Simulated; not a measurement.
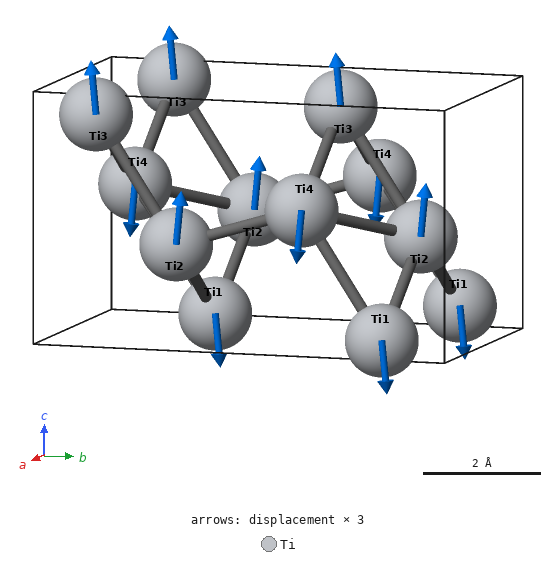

This is a relaxation of solid Ti (built on the alpha-gallium_64 type) (coarse preliminary run). The starting structure is drawn; blue arrows show the displacements (the part carried along by the change of the cell is left out), magnified 3 times.

The picture is a ball-and-stick view of the conventional cell (2 times the calculation's cell), seen slightly off an axis. Lengths and directions refer to the drawn axes.

Case: alpha-gallium type (Cmce, No. 64).

Method: DFT PBEsol, scalar-relativistic, plane waves, PAW. (plane-wave cutoff 420 eV; k-point mesh 4 × 4 × 4; occupations gaussian; smearing width 0.1 eV; no spin polarisation; cell and atoms relaxed; force threshold 0.04 eV/Å; at most 70 steps)

What happened in the run?

The largest moves relative to the cell, 0.32 Å, are those of Ti1, Ti2, Ti3 and Ti4. Ti3 goes along +c. The drawn cell changes as follows: a 4.389 → 3.691 Å (−15.9 %), b 7.438 → 9.654 Å (+29.8 %), c 4.395 → 3.994 Å (−9.1 %); the volume changes by −0.8 %. Some distances before and after: Ti1–Ti2 3.626 → 2.719 Å, Ti1–Ti3 2.371 → 2.882 Å, Ti1–Ti4 2.633 → 2.787 Å, Ti1–Ti2 (another image) 2.662 → 2.719 Å. New near contacts form: Ti1–Ti2 (3.63 → 2.72 Å), Ti3–Ti4 (3.63 → 2.72 Å). The space group (tolerance 0.01 Å) goes from Cmce (No. 64) to Fmmm (No. 69). Over 13 accepted moves (16 points after the start) the energy falls by 3.575 eV per cell of the calculation. The largest force component goes from 0.34 to 0.023 eV/Å. Pressure: 5.44 GPa at the start and 0.23 GPa at the end. The line search rejected the trial step at point 6 of the run, counted from 0. The SCF was repeated twice at an unchanged geometry on a basis and grid sized afresh for the cell, which shifted the energy by 0.142 eV per cell of the calculation at most. The run took of the order of 50 core-seconds on a shared host.
